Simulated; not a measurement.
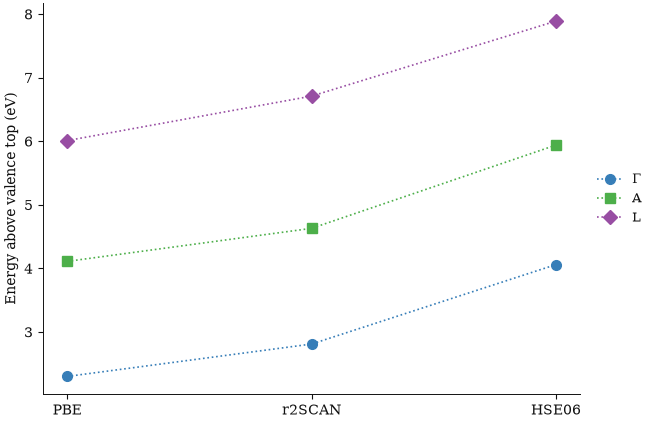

Lowest conduction level at each named k point, counted from the valence-band top at Γ, by several methods on one cell of BeZnO$_{2}$ (ordered alloy on wurtzite lattice), space group P3m1 (No. 156), 4 atoms in the cell, relaxed with r2SCAN; a = 2.933 Å, c = 4.954 Å (hexagonal axes). All runs are without spin-orbit coupling and carry no moments. The cell is at 6 GPa in PBE.

```csv
method,program,Γ (eV),A (eV),L (eV)
PBE,unnamed code,2.30,4.11,6.01
r2SCAN,unnamed code,2.81,4.63,6.71
HSE06,unnamed code,4.06,5.94,7.89
```

**What does PBE0 give? It was run as: PBE0, built-in PAW set, 9×9×4 k mesh, 420 eV cutoff, fixed occupations.**

PBE0 keeps the long-range exact exchange that HSE06 screens off, so it lies above HSE06, here by 0.73 eV at Γ. PBE0 gives 4.79 eV at Γ, 6.71 eV at A and 8.65 eV at L, which is +2.49 eV from PBE at Γ.

**Does PBE0 shift these levels rigidly from PBE?**

The shifts are +2.49 eV at Γ, +2.60 eV at A and +2.64 eV at L, and at points that aren't plotted +2.50 eV (K), +2.60 eV (H) and +2.57 eV (M): over the named points that both runs hold, a spread of 0.15 eV on a mean of 2.57 eV, so one shift describes them well.

**How do the methods rank at Γ?**

From low to high: PBE 2.30, r2SCAN 2.81, HSE06 4.06, PBE0 4.79 eV.

Settings. PBE: built-in PAW set, 12×12×6 k mesh, 420 eV cutoff, Fermi-Dirac smearing of 0.02 eV. r2SCAN: built-in PAW set, 12×12×6 k mesh, 500 eV cutoff, fixed occupations. HSE06: built-in PAW set, 9×9×4 k mesh, 420 eV cutoff, fixed occupations.

The cell was built by a generator and needn't be a form met in nature. r2SCAN, HSE06 and PBE0: the PAW data sets were made with another functional. LDA, GGA and most meta-GGA functionals understate gaps.

Wall time of the runs with 4 atoms in the input: PBE band structure, 5.6 s; r2SCAN single point, 11 s; PBE0 single point, 1.9 min; HSE06 single point, 1.9 min. They ran on 2 threads of Arm Neoverse V1. Launch command: `dft run input.yaml --threads 2 --pin off --max-ram 2211MiB --backend cpu --events-out ev --progress --plain --runs-dir out`. Each time covers all that its run computed. The hosts were shared, and the program was a development build.
